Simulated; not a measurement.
## Single-point calculation, with input and output: Si₉₆C₉₅ (charge −3) (part 3 of 3)

The same run, continued: Si₉₆C₉₅ (defect cell, 191 atoms in the cell, total charge −3); DFT, r2SCAN, PAW, plane waves; cutoff 500 eV, 1×1×1 k-mesh, Fermi–Dirac smearing of 0.01 eV.

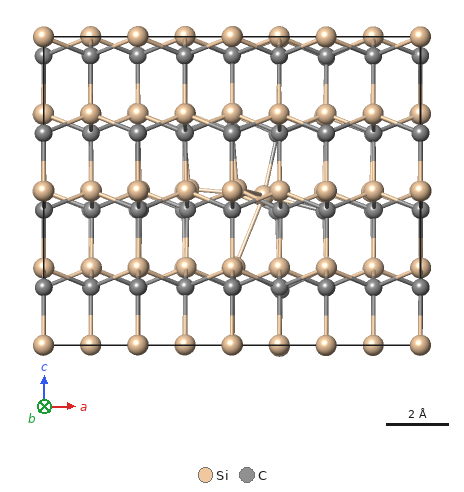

*The input geometry (ball-and-stick view of the cell of the calculation, along the b axis).*

**What the program printed, continued**
```
  atom 157  C     -0.00085524    -0.00409168    -0.00439352
  atom 158  C      0.00027263    -0.01492643    -0.00818774
  atom 159  C      0.02306465    -0.01814477    -0.01344375
  atom 160  C      0.20562948    -0.09129522    -0.06051748
  atom 161  C      0.04144801     0.22420788    -0.06067191
  atom 162  C      0.01377118     0.02108149    -0.01417826
  atom 163  C      0.00996816    -0.00538834    -0.00709446
  atom 164  C      0.01477486     0.00253478    -0.01479372
  atom 165  C      0.01266922     0.04007282    -0.01738475
  atom 166  C      0.01384742    -0.00751017    -0.00785642
  atom 167  C      0.00355831     0.00704928    -0.00887497
  atom 168  C     -0.00341592    -0.00092121     0.00755810
  atom 169  C     -0.00108290    -0.00199776     0.00587976
  atom 170  C     -0.00704775    -0.00535900     0.01195606
  atom 171  C     -0.01071615    -0.00697402     0.00973494
  atom 172  C     -0.01008701     0.00460897     0.00964863
  atom 173  C     -0.00991767     0.01088689     0.01316906
  atom 174  C     -0.00324897    -0.00424434     0.00929961
  atom 175  C     -0.00717592    -0.01420176     0.00786444
  atom 176  C     -0.01870396    -0.00238448     0.00955519
  atom 177  C     -0.01578010     0.00739504     0.00127240
  atom 178  C     -0.00430336     0.00772214     0.00661917
  atom 179  C     -0.00065136    -0.00079256     0.00563791
  atom 180  C     -0.00030407    -0.00181621     0.00721802
  atom 181  C      0.00204242    -0.00921243     0.01195441
  atom 182  C      0.00284716    -0.00194490     0.00922758
  atom 183  C     -0.00617068     0.01323117     0.00672790
  atom 184  C     -0.00694141     0.01178501     0.01228084
  atom 185  C     -0.00560295     0.00069457     0.00641687
  atom 186  C      0.00275193     0.00406893     0.00916309
  atom 187  C     -0.01048671    -0.00206927     0.03182550
  atom 188  C     -0.00098176     0.01134601     0.00943684
  atom 189  C     -0.00455412     0.00101767     0.00662377
  atom 190  C     -0.00066789     0.00565786     0.01116454
  atom 191  C     -0.00125430     0.00026741     0.00591384
  max |Σ_I F_I| component: 1.25e-4 eV/Å
--- Charged-cell corrections in eV (Makov–Payne, q = -3.000 e, ε = 9.700) ---
  F (periodic)     = -85276.208706  (uncorrected; the corrections below are reported, never added to it)
  E_corr1          = +1.421064  (monopole, q²α_M/2εL)
  F Makov-Payne    = -85274.787642  (F + E_corr1; no measured alignment; for a localised charge, not one spread in a band: unchecked)
--- Band table (eV) ---
  k-point 0 ↑: bands = ["-6.7611", "-6.4621", "-6.3356", "-6.1361", "-6.0327", "-5.9743", "-5.8320", "-5.7154", "-5.5617", "-5.5254", ... 365 levels left out ..., "8.9205", "8.9613", "8.9921", "9.0302", "9.1249", "9.2675", "10.9988", "11.0187", "12.2956", "12.3842", "12.4541", "12.5014", "12.5639", "12.7150", "12.7602", "12.8538", "12.9829", "13.0371", "13.0543", "13.0986", "13.1856", "13.2017", "13.2426", "13.2533", "13.2955", "13.3399", "13.3757", "13.4404", "13.4760",
      "13.5358", "13.5469", "13.5658", "13.6404", "13.6702", "13.7081", "13.7322", "13.8177", "13.8520", "13.8949", "13.9817", "14.0903", "14.2238", "14.2727", "14.2896", "14.3411", "14.3670", "14.4305", "14.4776", "14.5019", "14.5366", "14.5573", "14.6254", "14.6654", "14.6731", "14.7169", "14.7338", "14.7548", "14.7575", "14.7765", "14.7913", "14.7970", "14.8507", "14.8931", "14.9125", "14.9447", "14.9779", "15.0065", "15.0220", "15.0495",
      "15.1492", "15.1746", "15.2571", "15.2944", "15.3150", "15.3352", "15.3578", "15.3805", "15.3966", "15.4446", "15.4605", "15.4800", "15.5096", "15.5240", "15.5683", "15.6047", "15.6126", "15.6383", "15.6686", "15.6834", "15.7060", "15.7178", "15.7252", "15.7528", "15.8207", "15.8981", "15.9410", "15.9973", "16.0116", "16.0228", "16.0285", "16.0511", "16.0653", "16.0868", "16.0967", "16.1176", "16.1379", "16.1679", "16.2058", "16.2153",
      "16.2243", "16.2389", "16.2581", "16.2800", "16.3087", "16.3516", "16.3728", "16.4089", "16.4160", "16.4466", "16.4594", "16.5057", "16.5215", "16.5411", "16.6087", "16.6583", "16.6707", "16.6823", "16.7021", "16.7615", "16.7771", "16.7963", "16.8093", "16.8346", "16.8501", "16.8751", "16.8914", "16.9144", "16.9374", "16.9479", "16.9725", "16.9989", "17.0122", "17.0297", "17.0393", "17.0507", "17.0656", "17.0790", "17.0944", "17.1132",
      "17.1318", "17.1509", "17.1754", "17.2098", "17.2281", "17.2466", "17.2761", "17.3158", "17.3317", "17.3739", "17.4116", "17.4295", "17.4462", "17.4518", "17.4654", "17.4873", "17.5149", "17.5290", "17.5478", "17.5709", "17.5881", "17.6195", "17.6313", "17.6646", "17.6854", "17.7122", "17.7199", "17.7398", "17.7533", "17.7781", "17.7821", "17.8111", "17.8261", "17.8420", "17.8461", "17.8512", "17.8731", "17.8865", "17.9070", "17.9235",
      "17.9585", "17.9747", "17.9847", "18.0068", "18.0175", "18.0283", "18.0473", "18.0569", "18.0831", "18.1032", "18.1232"]
  k-point 0 ↓: bands = ["-6.7537", "-6.4559", "-6.3283", "-6.1285", "-6.0268", "-5.9683", "-5.8255", "-5.7079", "-5.5557", "-5.5186", ... 365 levels left out ..., "8.9230", "8.9634", "8.9941", "9.0327", "9.1265", "9.2714", "11.0088", "11.0299", "12.3364", "12.4034", "12.4714", "12.5169", "12.5821", "12.7367", "12.7816", "12.8669", "12.9963", "13.0570", "13.0732", "13.1184", "13.1987", "13.2202", "13.2570", "13.2744", "13.3162", "13.3593", "13.3907", "13.4570", "13.4985",
      "13.5525", "13.5667", "13.5846", "13.6567", "13.6863", "13.7240", "13.7482", "13.8360", "13.8682", "13.9101", "14.0019", "14.1015", "14.2340", "14.2919", "14.3044", "14.3506", "14.3779", "14.4407", "14.4886", "14.5098", "14.5519", "14.5845", "14.6394", "14.6777", "14.6864", "14.7270", "14.7445", "14.7665", "14.7705", "14.7920", "14.8040", "14.8110", "14.8659", "14.9076", "14.9310", "14.9619", "14.9936", "15.0220", "15.0353", "15.0619",
      "15.1606", "15.1874", "15.2715", "15.3114", "15.3274", "15.3469", "15.3695", "15.3900", "15.4072", "15.4584", "15.4760", "15.4932", "15.5194", "15.5428", "15.5754", "15.6162", "15.6234", "15.6513", "15.6801", "15.6945", "15.7163", "15.7255", "15.7358", "15.7648", "15.8306", "15.9116", "15.9574", "16.0088", "16.0248", "16.0364", "16.0410", "16.0612", "16.0745", "16.0955", "16.1062", "16.1285", "16.1492", "16.1779", "16.2145", "16.2288",
      "16.2383", "16.2495", "16.2696", "16.2919", "16.3203", "16.3620", "16.3820", "16.4180", "16.4250", "16.4585", "16.4728", "16.5171", "16.5326", "16.5524", "16.6174", "16.6673", "16.6805", "16.6917", "16.7119", "16.7713", "16.7865", "16.8049", "16.8182", "16.8433", "16.8609", "16.8846", "16.9003", "16.9221", "16.9462", "16.9575", "16.9816", "17.0083", "17.0227", "17.0417", "17.0483", "17.0623", "17.0759", "17.0895", "17.1079", "17.1235",
      "17.1419", "17.1619", "17.1860", "17.2220", "17.2382", "17.2579", "17.2855", "17.3244", "17.3404", "17.3826", "17.4199", "17.4400", "17.4543", "17.4616", "17.4735", "17.4959", "17.5237", "17.5372", "17.5579", "17.5820", "17.5968", "17.6287", "17.6420", "17.6731", "17.6916", "17.7203", "17.7278", "17.7498", "17.7620", "17.7860", "17.7902", "17.8199", "17.8354", "17.8506", "17.8547", "17.8585", "17.8820", "17.8951", "17.9150", "17.9323",
      "17.9675", "17.9839", "17.9947", "18.0155", "18.0262", "18.0366", "18.0554", "18.0670", "18.0917", "18.1145", "18.1345"]
--- Löwdin populations: 191 sites ---
  site symbol       q [e]    m [muB]
     0     Si      2.8972     0.0102
     1     Si      2.8988     0.0125
     2     Si      2.8995     0.0099
     3     Si      2.8988     0.0072
     4     Si      2.8951     0.0092
     5     Si      2.9047     0.0142
     6     Si      2.9012     0.0071
     7     Si      2.9039     0.0067
     8     Si      2.8944     0.0076
     9     Si      2.8957     0.0092
    10     Si      2.8882     0.0077
    11     Si      3.3228     0.0239
    12     Si      3.3266     0.0053
    13     Si      2.8879     0.0072
    14     Si      2.8961     0.0112
    15     Si      2.8948     0.0091
    16     Si      2.8963     0.0055
    17     Si      3.4086     0.0023
    18     Si      2.8955     0.0042
    19     Si      2.8935     0.0091
    20     Si      2.9111     0.0064
    21     Si      2.9065     0.0027
    22     Si      2.8970     0.0078
    23     Si      2.8990     0.0081
    24     Si      2.9097     0.0030
    25     Si      2.9114     0.0034
    26     Si      2.9112     0.0025
    27     Si      2.9121     0.0023
    28     Si      2.9078     0.0025
    29     Si      2.9126     0.0023
    30     Si      2.9128     0.0019
    31     Si      2.9083     0.0028
    32     Si      2.9097     0.0033
    33     Si      2.9077     0.0026
    34     Si      2.9018     0.0019
    35     Si      3.3980     0.0012
    36     Si      2.9021     0.0020
    37     Si      2.9073     0.0028
    38     Si      2.9096     0.0035
    39     Si      2.9091     0.0023
    40     Si      2.9107     0.0017
    41     Si      2.9110     0.0012
    42     Si      2.9084     0.0026
    43     Si      2.9091     0.0030
    44     Si      2.9077     0.0022
    45     Si      2.9103     0.0023
    46     Si      2.9091     0.0027
    47     Si      2.9095     0.0031
    48     Si      2.9135     0.0136
    49     Si      2.9120     0.0111
    50     Si      2.9120     0.0122
    51     Si      2.9110     0.0109
    52     Si      2.9096     0.0085
    53     Si      2.9105     0.0081
    54     Si      2.9110     0.0122
    55     Si      2.9034     0.0090
    56     Si      2.9005     0.0071
    57     Si      2.9024     0.0062
    58     Si      2.9097     0.0101
    59     Si      2.9128     0.0126
    60     Si      2.9122     0.0127
    61     Si      2.9108     0.0103
    62     Si      2.9048     0.0061
    63     Si      2.9050     0.0055
    64     Si      2.9102     0.0095
    65     Si      2.9125     0.0127
    66     Si      2.9097     0.0077
    67     Si      2.9178     0.0073
    68     Si      2.9101     0.0085
    69     Si      2.9122     0.0117
    70     Si      2.9115     0.0098
    71     Si      2.9118     0.0117
    72     Si      2.8922     0.0020
    73     Si      2.8932     0.0018
    74     Si      2.8930     0.0017
    75     Si      2.8920     0.0011
    76     Si      2.8921     0.0019
    77     Si      2.8924     0.0016
    78     Si      2.8920     0.0010
    79     Si      2.8922     0.0011
    80     Si      2.8927     0.0013
    81     Si      2.8910     0.0017
    82     Si      2.8896     0.0013
    83     Si      2.8902     0.0011
    84     Si      2.8909     0.0009
    85     Si      2.8906     0.0014
    86     Si      2.8926     0.0021
    87     Si      2.8918     0.0017
    88     Si      2.8884     0.0009
    89     Si      2.8794     0.0009
    90     Si      2.8889     0.0008
    91     Si      2.8926     0.0016
    92     Si      2.8934     0.0013
    93     Si      2.8927     0.0012
    94     Si      2.8917     0.0018
    95     Si      2.8922     0.0017
    96      C      5.0305     0.0011
    97      C      5.0299     0.0013
    98      C      5.0304     0.0018
    99      C      5.0303     0.0008
   100      C      5.0304     0.0010
   101      C      5.0295     0.0016
   102      C      5.0308     0.0008
   103      C      5.0298     0.0010
   104      C      5.0301     0.0009
   105      C      5.0312     0.0014
   106      C      5.0326     0.0015
   107      C      5.0043     0.0010
   108      C      5.0048     0.0009
   109      C      5.0319     0.0004
   110      C      5.0308     0.0017
   111      C      5.0304     0.0016
   112      C      5.0346     0.0005
   113      C      5.0205     0.0019
   114      C      5.0350     0.0007
   115      C      5.0306     0.0018
   116      C      5.0295     0.0014
   117      C      5.0292     0.0006
   118      C      5.0314     0.0016
   119      C      5.0316     0.0020
   120      C      5.0316     0.0023
   121      C      5.0313     0.0016
   122      C      5.0320     0.0028
   123      C      5.0314     0.0016
   124      C      5.0320     0.0022
   125      C      5.0330     0.0028
   126      C      5.0306     0.0015
   127      C      5.0320     0.0026
   128      C      5.0304     0.0011
   129      C      5.0326     0.0018
   130      C      5.0350     0.0027
   131      C      5.0314     0.0008
   132      C      5.0330     0.0027
   133      C      5.0340     0.0016
   134      C      5.0334     0.0036
   135      C      5.0329     0.0030
   136      C      5.0301     0.0011
   137      C      5.0190     0.0015
   138      C      5.0298     0.0007
   139      C      5.0324     0.0028
   140      C      5.0301     0.0028
   141      C      5.0285     0.0014
   142      C      5.0328     0.0034
   143      C      5.0315     0.0030
   144      C      5.0412     0.0007
   145      C      5.0379     0.0022
   146      C      5.0392     0.0013
   147      C      5.0317    -0.0006
   148      C      5.0430     0.0010
   149      C      5.0005     0.0017
   150      C      4.9995     0.0012
   151      C      5.0435     0.0020
   152      C      5.0416     0.0013
   153      C      5.0475     0.0018
   154      C      5.0405     0.0004
   155      C      5.0407     0.0029
   156      C      5.0469     0.0006
   157      C      5.0428     0.0023
   158      C      5.0437     0.0008
   159      C      5.0284    -0.0001
   160      C      5.0240     0.0036
   161      C      5.0449     0.0014
   162      C      5.0439     0.0023
   163      C      5.0385     0.0008
   164      C      5.0349     0.0011
   165      C      5.0428     0.0016
   166      C      5.0423     0.0017
   167      C      5.0410     0.0011
   168      C      5.0413     0.0005
   169      C      5.0406     0.0009
   170      C      5.0402     0.0004
   171      C      5.0409     0.0007
   172      C      5.0398     0.0001
   173      C      5.0434     0.0010
   174      C      5.0492     0.0015
   175      C      5.0407     0.0010
   176      C      5.0486    -0.0003
   177      C      5.0425     0.0007
   178      C      5.0415     0.0002
   179      C      5.0421     0.0008
   180      C      5.0427     0.0004
   181      C      5.0504     0.0004
   182      C      5.0500     0.0000
   183      C      5.0426     0.0008
   184      C      5.0409     0.0006
   185      C      5.0418     0.0007
   186      C      5.0460    -0.0006
   187      C      5.0419     0.0005
   188      C      5.0414     0.0003
   189      C      5.0410     0.0007
   190      C      5.0425     0.0005
  spilling = 0.010758 (of n_electrons = 767.000000)
```

**Key numbers**

| quantity | value |
| --- | --- |
| outcome | converged |
| electrons treated | 767 |
| free energy | −85276.2087 eV |
| Fermi energy | 12.316 eV |
| net moment of the cell | 0.77 μB |
| largest force (length of the vector) | 0.436 eV/Å |
| hardware | 1 × NVIDIA GB300 Max-Q, 32 threads of Arm Neoverse-V2, 180 GiB of memory available, shared host |
| wall time | 20 s (CPU time 83 s) |
| peak memory | 5.1 GiB |

**Notes**

The program warns: no lower state was ruled out. The k-point mesh may be coarse for a cell of this size, so the results may not be converged.
